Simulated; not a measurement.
System: F, space group Fm-3m (No. 225).

Structure:
```
F
1.0
     0.00000    1.71729    1.71729
     1.71729    0.00000    1.71729
     1.71729    1.71729    0.00000
F
1
Direct
  0.00000 0.00000 0.00000
```

Method: periodic Kohn-Sham DFT of a crystal at fixed atoms, scaled to the stated factor times the given cell; pressure positive in compression. Level: PBE.

- method: frozen-core PAW
- relativity: scalar
- k mesh: 16×16×16
- occupations: Fermi–Dirac
- smearing width: 0.05 eV
- wave cutoff: 420 eV
- PAW set: soft_2

V(given) is 10.13 Å³/atom.

What does the calculation give for the pressure against V/V(given)? The V/V(given) takes the values 0.96, 0.98, 1.00, 1.02, 1.04.

The pressure falls from 2.286 GPa at V/V(given) 0.96 to −1.824 GPa at 1.04, and changes sign near 1.00. The volume at zero pressure from a fit of the pressures is 10.1 Å³/atom. The bulk modulus from that fit is 51.3 GPa.

| V/V(given) | pressure (GPa) |
| --- | --- |
| 0.96 | 2.286 |
| 0.98 | 1.050 |
| 1.00 | −0.024 |
| 1.02 | −0.991 |
| 1.04 | −1.824 |

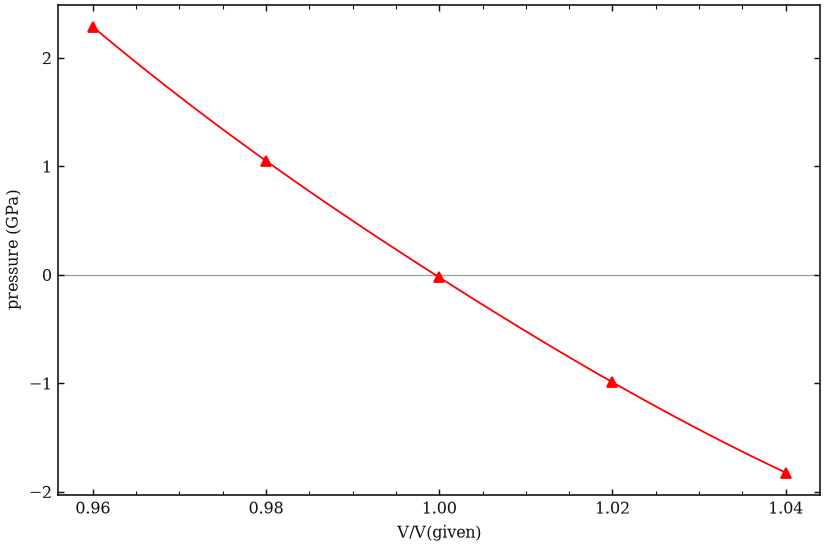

Run times: 5 timed runs behind this took 1.3 to 2.9 s of wall time each (median 1.4 s), on one thread (processor not recorded). The program was a development build.
